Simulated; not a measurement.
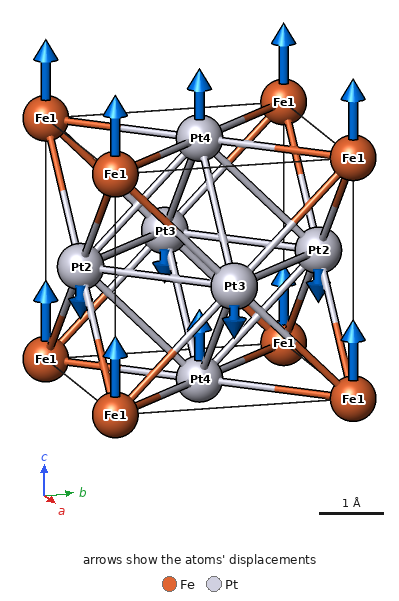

One vibrational mode of solid FePt3 (a generated structure) at the zone centre. Displacements are drawn as blue arrows; their common scale and sign are arbitrary. A ball-and-stick model of the cell of the calculation, seen slightly off an axis.

Method: DFT PBE, scalar-relativistic, plane waves, PAW.

The input:
```yaml
crystal:
  lattice:
    - [3.9117080459, 0.0, 0.0]
    - [0.0, 3.9117080459, 0.0]
    - [0.0, 0.0, 3.9117080459]
  atoms:
    - { symbol: Fe, position: [0.0, 0.0, 0.0], spin: 3.63 }
    - { symbol: Pt, position: [0.5, 0.0, 0.5], spin: 0.4 }
    - { symbol: Pt, position: [0.0, 0.5, 0.5], spin: 0.4 }
    - { symbol: Pt, position: [0.5, 0.5, 0.0], spin: 0.4 }
basis:
  ecutwfc: 420
kpoints:
  mp_grid: { grid: [12, 12, 12] }
hamiltonian:
  xc: pbe
scf:
  occupations: { method: gaussian, width: 0.2 }
output:
  eigenvalues: true
  populations: true
magnetization:
  spin_polarized: true
phonons:
  method: dfpt
  eigenvectors: true
  qmesh: [2, 2, 2]
  temperatures: { t_max: 1000, t_step: 100 }
  qpath:
    path:
      - [[0.0, 0.0, 0.0], [0.0, 0.5, 0.0], [0.5, 0.5, 0.0], [0.0, 0.0, 0.0], [0.5, 0.5, 0.5], [0.0, 0.5, 0.0]]
      - [[0.5, 0.5, 0.5], [0.5, 0.5, 0.0]]
    npoints: 8
```

Command:
```bash
dft run input.yaml --threads 4 --pin off --max-ram 8192MiB --backend cpu --events-out ev --progress --plain --runs-dir out
```

The frequencies depend somewhat on the k-mesh and the smearing.

**Give the symmetry, activity and frequency of this mode.**

This is the T₁u mode (triply degenerate; one member of the set is drawn) at 181 cm⁻¹, the highest optical level, infrared-active by symmetry. All motion is along c; the kinetic energy is shared as Pt 82 %, Fe 18 %. In this calculation the crystal has no gap, so free carriers would screen its infrared response.

Run time: the PBE phonon run behind this needed 6.9 min (wall time) on 4 threads of AMD EPYC 9R45 (Zen 5), with a peak memory of 4.3 GiB. The host was shared, and the program was a development build.
